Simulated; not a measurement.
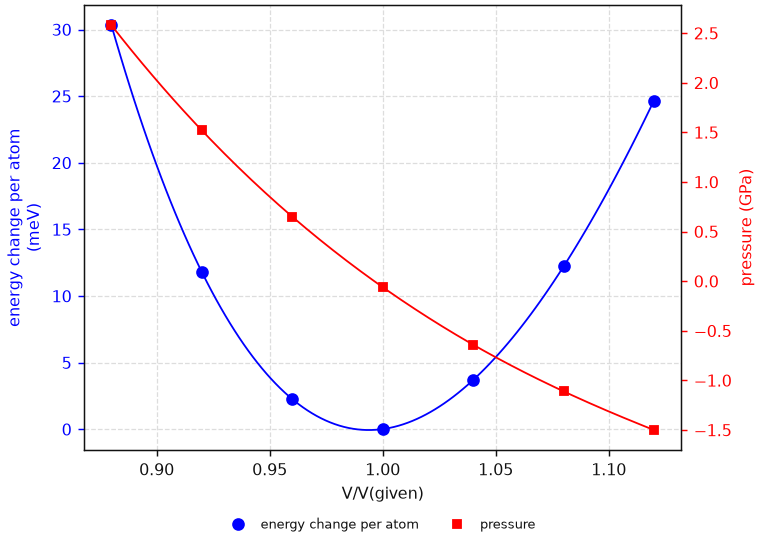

The picture above shows the energy change per atom and pressure against V/V(given) for Yb, space group P6_3/mmc (No. 194).

Structure:
```
CELL_PARAMETERS angstrom
3.75506 0.00000 0.00000
-1.87753 3.25198 0.00000
0.00000 0.00000 12.25834
ATOMIC_POSITIONS crystal
Yb 0.00000 0.00000 0.00000
Yb 0.00000 0.00000 0.50000
Yb 0.33333 0.66667 0.25000
Yb 0.66667 0.33333 0.75000
```

Method: plane-wave DFT, scalar-relativistic PAW made under PBE with cores redone for the functional, no dispersion; the given relaxed cell is scaled uniformly, energy at zero smearing counts from the unscaled cell, pressure at the given Fermi-Dirac smearing is positive in compression. Level: BLYP, no spin polarisation.

```csv
setting,value
wave cutoff,420 eV
smearing width,0.1 eV
k mesh,11×11×3
```

V(given) is 37.42 Å³/atom.

### How stiff is the solid, and where is its volume at rest?

A third-order Birch–Murnaghan fit gives V0 = 37.19 Å³/atom, B0 = 16.2 GPa and B′ = 4.1.

### How does the pressure vary with V/V(given)?

It falls from 2.58 GPa at V/V(given) 0.88 to −1.50 GPa at 1.12, and changes sign near 1.00.

The computed values:

```json
{"V/V(given)": "0.88", "energy change per atom (meV)": "30.32", "pressure (GPa)": "2.58"}
{"V/V(given)": "0.92", "energy change per atom (meV)": "11.82", "pressure (GPa)": "1.52"}
{"V/V(given)": "0.96", "energy change per atom (meV)": "2.26", "pressure (GPa)": "0.65"}
{"V/V(given)": "1.00", "energy change per atom (meV)": "0.00", "pressure (GPa)": "-0.06"}
{"V/V(given)": "1.04", "energy change per atom (meV)": "3.70", "pressure (GPa)": "-0.64"}
{"V/V(given)": "1.08", "energy change per atom (meV)": "12.23", "pressure (GPa)": "-1.11"}
{"V/V(given)": "1.12", "energy change per atom (meV)": "24.66", "pressure (GPa)": "-1.50"}
```

Time and hardware: 7 timed runs behind this (BLYP equation of state; inputs of 4 atoms) took 9.6 to 16 s of wall time each (median 12 s), on 2 threads of Intel Xeon Platinum 8375C (Ice Lake). Launch command: `dft run input.yaml --threads 2 --pin off --max-ram 5120MiB --backend cpu --events-out ev --progress --plain --runs-dir out`. The hosts were shared, and the program was a development build.
